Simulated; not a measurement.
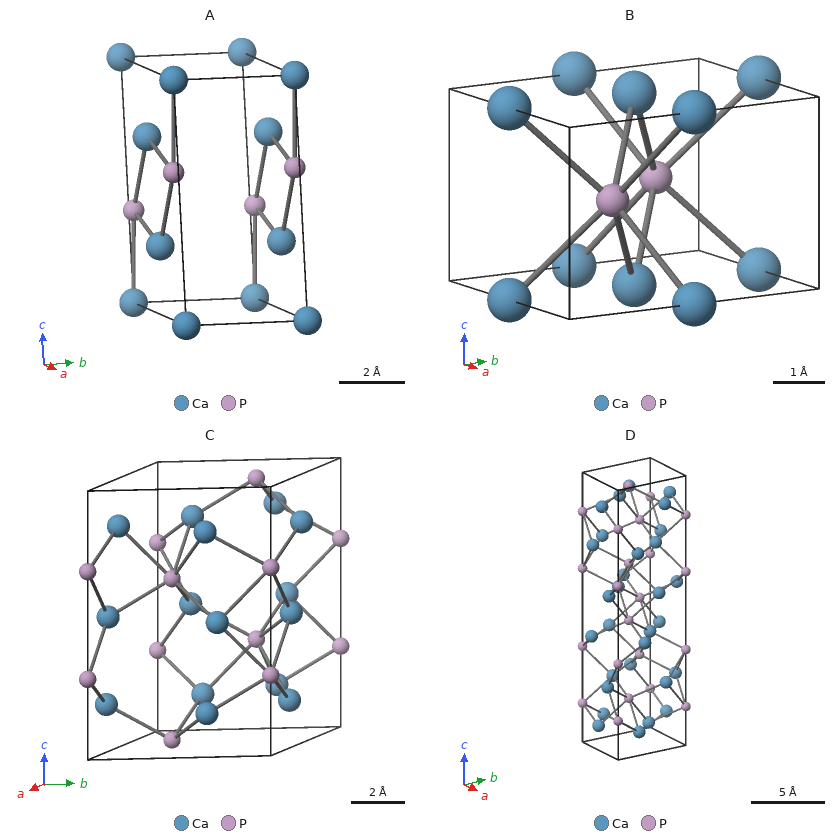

Four structures of Ca3P2, each relaxed to rest (conventional cells in solid outline, small ones repeated, each panel with its own scale). Method: DFT PBE, scalar-relativistic, plane waves, PAW, without spin polarisation.

**Name the structure in each panel.**

A: 5 atoms a cell on a primitive monoclinic lattice, P2/m; B: 5 atoms a cell on a primitive hexagonal lattice, P6/mmm; C: 15 atoms a cell on a rhombohedral (trigonal R) lattice, R32; D: 30 atoms a cell on a rhombohedral (trigonal R) lattice, R-3c.

**Which of these is lowest in energy, and how far above it do the others lie?**

D, then C (+133 meV/atom), B (+199 meV/atom) and A (+821 meV/atom), energies at zero smearing.

**Collect the results in a table.**

| panel | structure | E − E(lowest) (meV/atom) | volume (Å³/atom) | gap (eV) |
| --- | --- | --- | --- | --- |
| D | R-3c | 0 | 29.1 | 1.52 |
| C | R32 | 133 | 29.9 | 1.12 |
| B | P6/mmm | 199 | 37.1 | metal |
| A | P2/m | 821 | 32.2 | metal |

Some of these may be structure types tried for this composition rather than known phases, and the most stable form need not be among them. Gaps are taken on the k-mesh or band path of each run.

Wall time of the runs: PBE cell relaxation (10 atoms), 1.8 min; PBE single point (2 runs, 5 atoms), 63 s to 6.2 min each; PBE elastic-constant run (5 atoms), 11 min. They ran on one thread of Arm Neoverse V2 or Intel Xeon at 2.5 GHz (Skylake/Cascade Lake). The times give a sense of scale, and aren't a controlled comparison. The hosts were shared, so the times are rough. The program was a development build.
